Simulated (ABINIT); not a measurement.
## Geometry relaxation of VAs (part 2 of 3)

The same run, continued: VAs (Pm-3m, 2 atoms in the cell); Kohn-Sham DFT of a periodic cell, LDA-Teter, JTH PAW LDA v2.0 sp, spin-polarised (ABINIT 10.8.3); cutoff 408.17 eV, 7×7×7 k-mesh, fermi-dirac of 0.05 eV, collinear spins. The structure was built on a prototype by a generator; it need not be a known phase.

Geometry of the input (Å; fractional positions):
```
3.0681  0.0000  0.0000
0.0000  3.0681  0.0000
0.0000  0.0000  3.0681
V  0.0000  0.0000  0.0000
As 0.5000  0.5000  0.5000
```

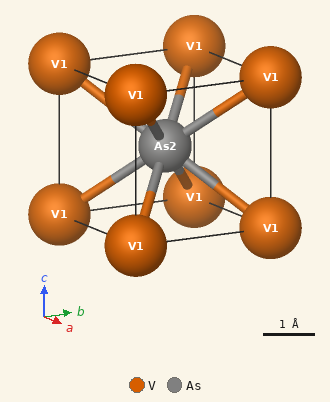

The starting structure (ball-and-stick view of the cell of the calculation, seen at an oblique angle; atoms are numbered from 1 in the order of the input). An atom can appear more than once, as a periodic image.

What the program printed, continued
```
     iter   Etot(hartree)      deltaE(h)  residm     nres2   difmagsph maxmagsph
 ETOT  1  -78.729747756072    -7.873E+01 2.882E-02 1.610E+01 9.769E-06 9.769E-06
 ETOT  2  -78.815322962574    -8.558E-02 5.233E-03 4.139E+01 1.162E-05 1.495E-05
 ETOT  3  -78.694193113652     1.211E-01 1.737E-02 1.328E+00 2.908E-05 1.609E-05
 ETOT  4  -78.693817729778     3.754E-04 1.335E-03 6.276E-02 3.853E-05 2.245E-05
 ETOT  5  -78.693772456689     4.527E-05 5.881E-05 1.203E-02 2.599E-05 6.704E-06
 ETOT  6  -78.693764996771     7.460E-06 1.046E-05 8.012E-03 3.376E-06 5.776E-06
 ETOT  7  -78.693722505635     4.249E-05 2.452E-06 2.029E-03 2.799E-06 2.977E-06
 ETOT  8  -78.693715067978     7.438E-06 1.394E-06 2.551E-05 1.932E-06 1.045E-06
 ETOT  9  -78.693714996113     7.187E-08 3.671E-07 2.225E-06 4.335E-07 6.118E-07
 ETOT 10  -78.693714995470     6.431E-10 6.542E-08 2.374E-07 1.589E-07 4.529E-07
 ETOT 11  -78.693714994694     7.762E-10 2.665E-08 1.806E-09 7.025E-08 3.827E-07
 ETOT 12  -78.693714994699    -5.286E-12 1.132E-08 6.677E-10 4.311E-08 3.396E-07
 ETOT 13  -78.693714994700    -1.265E-12 1.591E-08 8.604E-10 2.635E-08 3.132E-07
 ETOT 14  -78.693714994697     3.595E-12 5.541E-09 9.896E-13 6.222E-08 2.510E-07

 At SCF step   14       nres2   =  9.90E-13 < tolvrs=  1.00E-10 =>converged.

 Cartesian components of stress tensor (hartree/bohr^3)
  sigma(1 1)=  1.61890670E-04  sigma(3 2)=  0.00000000E+00
  sigma(2 2)=  1.61890670E-04  sigma(3 1)=  0.00000000E+00
  sigma(3 3)=  1.61890670E-04  sigma(2 1)=  0.00000000E+00

--- !ResultsGS
iteration_state: {dtset: 1, itime: 2, icycle: 1, }
comment   : Summary of ground state results
lattice_vectors:
- [  5.7467654,   0.0000000,   0.0000000, ]
- [  0.0000000,   5.7467654,   0.0000000, ]
- [  0.0000000,   0.0000000,   5.7467654, ]
lattice_lengths: [   5.74677,    5.74677,    5.74677, ]
lattice_angles: [ 90.000,  90.000,  90.000, ] # degrees, (23, 13, 12)
lattice_volume:   1.8978873E+02
convergence: {deltae:  3.595E-12, res2:  9.896E-13, residm:  5.541E-09, diffor: null, }
etotal    :  -7.86937150E+01
entropy   :   0.00000000E+00
fermie    :   2.33511068E-01
cartesian_stress_tensor: # hartree/bohr^3
- [  1.61890670E-04,   0.00000000E+00,   0.00000000E+00, ]
- [  0.00000000E+00,   1.61890670E-04,   0.00000000E+00, ]
- [  0.00000000E+00,   0.00000000E+00,   1.61890670E-04, ]
pressure_GPa:  -4.7630E+00
xred      :
- [  0.0000E+00,   0.0000E+00,   0.0000E+00,  V]
- [  5.0000E-01,   5.0000E-01,   5.0000E-01, As]
cartesian_forces: # hartree/bohr
- [ -0.00000000E+00,  -0.00000000E+00,  -0.00000000E+00, ]
- [ -0.00000000E+00,  -0.00000000E+00,  -0.00000000E+00, ]
force_length_stats: {min:   0.00000000E+00, max:   0.00000000E+00, mean:   0.00000000E+00, }
...

 Integrated electronic and magnetization densities in atomic spheres:
 ------------------------------------------------------------------------------------------------------------
 Radius=ratsph(iatom), smearing ratsm=  0.0000. Diff(up-dn)=approximate z local magnetic moment.
    Atom    Radius    up_density   dn_density  Total(up+dn)  Diff(up-dn)
    1  V   2.21063     5.608917     5.608918     11.217835    -0.000000
    2 As   2.10392     1.403982     1.403982      2.807964     0.000000
 ------------------------------------------------------------------------------------------------------------
  Sum:                 7.012899     7.012900     14.025799    -0.000000
 Total magnetization (from the atomic spheres):               -0.000000
 Total magnetization (exact up - dn):                         -0.000000

---OUTPUT-----------------------------------------------------------------------

 Cartesian coordinates (xcart) [bohr]
  0.00000000000000E+00  0.00000000000000E+00  0.00000000000000E+00
  2.87338271049318E+00  2.87338271049318E+00  2.87338271049318E+00
 Reduced coordinates (xred)
  0.00000000000000E+00  0.00000000000000E+00  0.00000000000000E+00
  5.00000000000000E-01  5.00000000000000E-01  5.00000000000000E-01
 Cartesian forces (fcart) [Ha/bohr]; max,rms= 0.00000E+00 0.00000E+00 (free atoms)
 -0.00000000000000E+00 -0.00000000000000E+00 -0.00000000000000E+00
 -0.00000000000000E+00 -0.00000000000000E+00 -0.00000000000000E+00
 Gradient of E wrt nuclear positions in reduced coordinates (gred)
  0.00000000000000E+00  0.00000000000000E+00  0.00000000000000E+00
  0.00000000000000E+00  0.00000000000000E+00  0.00000000000000E+00
 Scale of Primitive Cell (acell) [bohr]
  5.74676542098636E+00  5.74676542098636E+00  5.74676542098636E+00
 Real space primitive translations (rprimd) [bohr]
  5.74676542098636E+00  0.00000000000000E+00  0.00000000000000E+00
  0.00000000000000E+00  5.74676542098636E+00  0.00000000000000E+00
  0.00000000000000E+00  0.00000000000000E+00  5.74676542098636E+00
 Unitary Cell Volume (ucvol) [Bohr^3]=  1.89788725638392E+02
 Angles (23,13,12)= [degrees]
  9.00000000000000E+01  9.00000000000000E+01  9.00000000000000E+01
 Lengths [Bohr]
  5.74676542098636E+00  5.74676542098636E+00  5.74676542098636E+00
 Stress tensor in cartesian coordinates (strten) [Ha/bohr^3]
  1.61890669722345E-04  0.00000000000000E+00  0.00000000000000E+00
  0.00000000000000E+00  1.61890669722362E-04  0.00000000000000E+00
  0.00000000000000E+00  0.00000000000000E+00  1.61890669722373E-04
 Total energy (etotal) [Ha]= -7.86937149946965E+01

 Difference of energy with previous step (new-old):
           Absolute (Ha)=-1.17263E-03
           Relative     =-1.49013E-05

--- Iteration: ( 3/50) Internal Cycle: (1/1)
--------------------------------------------------------------------------------

---SELF-CONSISTENT-FIELD CONVERGENCE--------------------------------------------

--- !BeginCycle
iteration_state: {dtset: 1, itime: 3, icycle: 1, }
solver: {iscf: 17, nstep: 80, nline: 4, wfoptalg: 10, }
tolerances: {tolvrs: 1.00E-10, }
...

     iter   Etot(hartree)      deltaE(h)  residm     nres2   difmagsph maxmagsph
 ETOT  1  -78.741461469293    -7.874E+01 9.826E-03 2.159E+01 1.156E-06 1.156E-06
 ETOT  2  -78.843716793445    -1.023E-01 5.805E-03 5.082E+01 4.080E-06 3.063E-06
 ETOT  3  -78.695097865305     1.486E-01 2.058E-02 1.801E+00 3.221E-05 2.928E-05
 ETOT  4  -78.694313803755     7.841E-04 1.288E-03 9.615E-02 6.062E-05 3.133E-05
 ETOT  5  -78.694234253936     7.955E-05 4.619E-04 1.673E-02 3.311E-05 2.635E-06
 ETOT  6  -78.694227134765     7.119E-06 2.108E-05 1.150E-02 1.725E-06 3.506E-06
 ETOT  7  -78.694169620258     5.751E-05 3.717E-06 3.545E-03 6.098E-06 9.604E-06
 ETOT  8  -78.694157703528     1.192E-05 6.787E-07 8.473E-05 3.295E-06 1.290E-05
 ETOT  9  -78.694157322459     3.811E-07 1.413E-07 1.340E-05 1.546E-06 1.135E-05
 ETOT 10  -78.694157301910     2.055E-08 4.356E-08 9.387E-07 1.948E-06 9.406E-06
 ETOT 11  -78.694157299655     2.256E-09 1.701E-08 5.134E-09 1.444E-06 7.962E-06
 ETOT 12  -78.694157299688    -3.388E-11 4.822E-09 1.185E-09 1.673E-06 6.289E-06
 ETOT 13  -78.694157299691    -2.885E-12 1.670E-09 2.162E-09 6.285E-07 5.661E-06
 ETOT 14  -78.694157299682     9.592E-12 4.950E-10 3.042E-11 1.723E-06 3.937E-06

 At SCF step   14       nres2   =  3.04E-11 < tolvrs=  1.00E-10 =>converged.

 Cartesian components of stress tensor (hartree/bohr^3)
  sigma(1 1)= -1.41802032E-05  sigma(3 2)=  0.00000000E+00
  sigma(2 2)= -1.41802032E-05  sigma(3 1)=  0.00000000E+00
  sigma(3 3)= -1.41802032E-05  sigma(2 1)=  0.00000000E+00

--- !ResultsGS
iteration_state: {dtset: 1, itime: 3, icycle: 1, }
comment   : Summary of ground state results
lattice_vectors:
- [  5.6876226,   0.0000000,   0.0000000, ]
- [  0.0000000,   5.6876226,   0.0000000, ]
- [  0.0000000,   0.0000000,   5.6876226, ]
lattice_lengths: [   5.68762,    5.68762,    5.68762, ]
lattice_angles: [ 90.000,  90.000,  90.000, ] # degrees, (23, 13, 12)
lattice_volume:   1.8398919E+02
convergence: {deltae:  9.592E-12, res2:  3.042E-11, residm:  4.950E-10, diffor: null, }
etotal    :  -7.86941573E+01
entropy   :   0.00000000E+00
fermie    :   2.44607028E-01
cartesian_stress_tensor: # hartree/bohr^3
- [ -1.41802032E-05,   0.00000000E+00,   0.00000000E+00, ]
- [  0.00000000E+00,  -1.41802032E-05,   0.00000000E+00, ]
- [  0.00000000E+00,   0.00000000E+00,  -1.41802032E-05, ]
pressure_GPa:   4.1720E-01
xred      :
- [  0.0000E+00,   0.0000E+00,   0.0000E+00,  V]
- [  5.0000E-01,   5.0000E-01,   5.0000E-01, As]
cartesian_forces: # hartree/bohr
- [ -0.00000000E+00,  -0.00000000E+00,  -0.00000000E+00, ]
- [ -0.00000000E+00,  -0.00000000E+00,  -0.00000000E+00, ]
force_length_stats: {min:   0.00000000E+00, max:   0.00000000E+00, mean:   0.00000000E+00, }
...

 Integrated electronic and magnetization densities in atomic spheres:
 ------------------------------------------------------------------------------------------------------------
 Radius=ratsph(iatom), smearing ratsm=  0.0000. Diff(up-dn)=approximate z local magnetic moment.
    Atom    Radius    up_density   dn_density  Total(up+dn)  Diff(up-dn)
    1  V   2.21063     5.637817     5.637821     11.275638    -0.000004
    2 As   2.10392     1.418266     1.418265      2.836531     0.000000
 ------------------------------------------------------------------------------------------------------------
  Sum:                 7.056083     7.056087     14.112170    -0.000004
 Total magnetization (from the atomic spheres):               -0.000004
 Total magnetization (exact up - dn):                         -0.000004

---OUTPUT-----------------------------------------------------------------------

 Cartesian coordinates (xcart) [bohr]
  0.00000000000000E+00  0.00000000000000E+00  0.00000000000000E+00
  2.84381128604019E+00  2.84381128604019E+00  2.84381128604019E+00
 Reduced coordinates (xred)
  0.00000000000000E+00  0.00000000000000E+00  0.00000000000000E+00
  5.00000000000000E-01  5.00000000000000E-01  5.00000000000000E-01
 Cartesian forces (fcart) [Ha/bohr]; max,rms= 0.00000E+00 0.00000E+00 (free atoms)
 -0.00000000000000E+00 -0.00000000000000E+00 -0.00000000000000E+00
 -0.00000000000000E+00 -0.00000000000000E+00 -0.00000000000000E+00
 Gradient of E wrt nuclear positions in reduced coordinates (gred)
  0.00000000000000E+00  0.00000000000000E+00  0.00000000000000E+00
  0.00000000000000E+00  0.00000000000000E+00  0.00000000000000E+00
 Scale of Primitive Cell (acell) [bohr]
  5.68762257208039E+00  5.68762257208038E+00  5.68762257208038E+00
 Real space primitive translations (rprimd) [bohr]
  5.68762257208039E+00  0.00000000000000E+00  0.00000000000000E+00
  0.00000000000000E+00  5.68762257208038E+00  0.00000000000000E+00
  0.00000000000000E+00  0.00000000000000E+00  5.68762257208038E+00
 Unitary Cell Volume (ucvol) [Bohr^3]=  1.83989189936789E+02
 Angles (23,13,12)= [degrees]
  9.00000000000000E+01  9.00000000000000E+01  9.00000000000000E+01
 Lengths [Bohr]
  5.68762257208039E+00  5.68762257208038E+00  5.68762257208038E+00
 Stress tensor in cartesian coordinates (strten) [Ha/bohr^3]
 -1.41802031515641E-05  0.00000000000000E+00  0.00000000000000E+00
  0.00000000000000E+00 -1.41802031515190E-05  0.00000000000000E+00
  0.00000000000000E+00  0.00000000000000E+00 -1.41802031514739E-05
 Total energy (etotal) [Ha]= -7.86941572996818E+01

 Difference of energy with previous step (new-old):
           Absolute (Ha)=-4.42305E-04
           Relative     =-5.62057E-06

--- Iteration: ( 4/50) Internal Cycle: (1/1)
--------------------------------------------------------------------------------

---SELF-CONSISTENT-FIELD CONVERGENCE--------------------------------------------

--- !BeginCycle
iteration_state: {dtset: 1, itime: 4, icycle: 1, }
solver: {iscf: 17, nstep: 80, nline: 4, wfoptalg: 10, }
tolerances: {tolvrs: 1.00E-10, }
...

     iter   Etot(hartree)      deltaE(h)  residm     nres2   difmagsph maxmagsph
 ETOT  1  -78.694437649942    -7.869E+01 3.526E-06 1.118E-01 3.025E-06 3.025E-06
 ETOT  2  -78.694977680236    -5.400E-04 1.783E-05 3.744E-01 4.894E-07 2.536E-06
 ETOT  3  -78.694140906114     8.368E-04 1.797E-04 2.320E-03 5.916E-06 8.452E-06
 ETOT  4  -78.694160971310    -2.007E-05 9.798E-06 1.216E-04 2.883E-06 5.569E-06
 ETOT  5  -78.694160521850     4.495E-07 2.284E-07 7.499E-05 6.843E-07 4.885E-06
 ETOT  6  -78.694160347870     1.740E-07 1.757E-07 9.585E-07 8.674E-07 4.017E-06
 ETOT  7  -78.694160355395    -7.525E-09 3.624E-09 3.337E-06 7.092E-07 3.308E-06
 ETOT  8  -78.694160347803     7.592E-09 3.264E-09 4.064E-09 4.409E-07 2.867E-06
 ETOT  9  -78.694160347909    -1.056E-10 1.125E-09 1.671E-09 3.268E-07 2.540E-06
 ETOT 10  -78.694160347904     5.272E-12 1.900E-10 1.205E-10 4.361E-07 2.104E-06
 ETOT 11  -78.694160347903     3.126E-13 2.007E-10 2.138E-11 3.279E-07 1.776E-06

 At SCF step   11       nres2   =  2.14E-11 < tolvrs=  1.00E-10 =>converged.

 Cartesian components of stress tensor (hartree/bohr^3)
  sigma(1 1)=  5.85526440E-07  sigma(3 2)=  0.00000000E+00
  sigma(2 2)=  5.85526440E-07  sigma(3 1)=  0.00000000E+00
  sigma(3 3)=  5.85526440E-07  sigma(2 1)=  0.00000000E+00

--- !ResultsGS
iteration_state: {dtset: 1, itime: 4, icycle: 1, }
comment   : Summary of ground state results
lattice_vectors:
- [  5.6922516,   0.0000000,   0.0000000, ]
- [  0.0000000,   5.6922516,   0.0000000, ]
- [  0.0000000,   0.0000000,   5.6922516, ]
lattice_lengths: [   5.69225,    5.69225,    5.69225, ]
lattice_angles: [ 90.000,  90.000,  90.000, ] # degrees, (23, 13, 12)
lattice_volume:   1.8443879E+02
convergence: {deltae:  3.126E-13, res2:  2.138E-11, residm:  2.007E-10, diffor: null, }
etotal    :  -7.86941603E+01
entropy   :   0.00000000E+00
fermie    :   2.43724930E-01
cartesian_stress_tensor: # hartree/bohr^3
- [  5.85526440E-07,   0.00000000E+00,   0.00000000E+00, ]
- [  0.00000000E+00,   5.85526440E-07,   0.00000000E+00, ]
- [  0.00000000E+00,   0.00000000E+00,   5.85526440E-07, ]
pressure_GPa:  -1.7227E-02
xred      :
- [  0.0000E+00,   0.0000E+00,   0.0000E+00,  V]
- [  5.0000E-01,   5.0000E-01,   5.0000E-01, As]
cartesian_forces: # hartree/bohr
- [ -0.00000000E+00,  -0.00000000E+00,  -0.00000000E+00, ]
- [ -0.00000000E+00,  -0.00000000E+00,  -0.00000000E+00, ]
force_length_stats: {min:   0.00000000E+00, max:   0.00000000E+00, mean:   0.00000000E+00, }
...

 Integrated electronic and magnetization densities in atomic spheres:
 ------------------------------------------------------------------------------------------------------------
 Radius=ratsph(iatom), smearing ratsm=  0.0000. Diff(up-dn)=approximate z local magnetic moment.
    Atom    Radius    up_density   dn_density  Total(up+dn)  Diff(up-dn)
    1  V   2.21063     5.638367     5.638368     11.276735    -0.000002
    2 As   2.10392     1.412195     1.412195      2.824390     0.000000
 ------------------------------------------------------------------------------------------------------------
  Sum:                 7.050561     7.050563     14.101124    -0.000002
 Total magnetization (from the atomic spheres):               -0.000002
 Total magnetization (exact up - dn):                         -0.000002
```

Command: `abinit run.abi > log 2>&1`.
